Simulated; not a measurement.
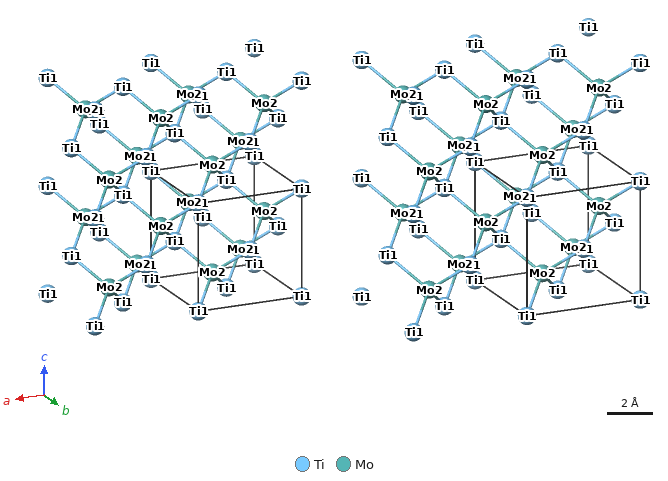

Two geometries of a crystal of TiMo (built on the zinc blende_216 type) (coarse preliminary run), drawn at one scale. One is the start of a relaxation, the other its converged end. The picture is a ball-and-stick view of the conventional cell (4 times the calculation's cell), repeated 2 × 1 × 2 with one cell outlined, seen from a free direction. Lengths and directions refer to the drawn axes.

Level of theory: DFT PBE, scalar-relativistic, plane waves, PAW. Settings: plane-wave cutoff 420 eV; k-point mesh 6 × 6 × 6; occupations gaussian; smearing width 0.1 eV; no spin polarisation; cell and atoms relaxed; force threshold 0.04 eV/Å; at most 70 steps.

Q: Which one is relaxed?

A: The right one is the relaxed one. Case: zinc blende type (F-43m, No. 216). The atoms keep their places relative to the cell (all moves are under 0.005 Å). The drawn cell changes as follows: a = b = c 5.134 → 5.630 Å (+9.7 %); the volume changes by +31.9 %. Some distances before and after: Ti1–Mo2 2.223 → 2.438 Å. The space group stays F-43m (No. 216). The energy falls by 442 meV per atom in 3 accepted moves (4 points after the start). All forces vanish by symmetry, so only the cell relaxes. Pressure: 33.15 GPa at the start and 0.13 GPa at the end. The SCF was repeated once at an unchanged geometry on a basis and grid sized afresh for the cell, which shifted the energy by 5.2 meV per atom at most.

Run time: the PBE cell relaxation behind this (2 atoms in its input) took 8 s (wall time) on one thread of Intel Xeon Platinum 8375C (Ice Lake), with a peak memory of 0.37 GiB. Command: `dft run input.yaml --threads 1 --pin off --max-ram 2560MiB --backend cpu --events-out ev --progress --plain --runs-dir out`. The host was shared, and the program was a development build.
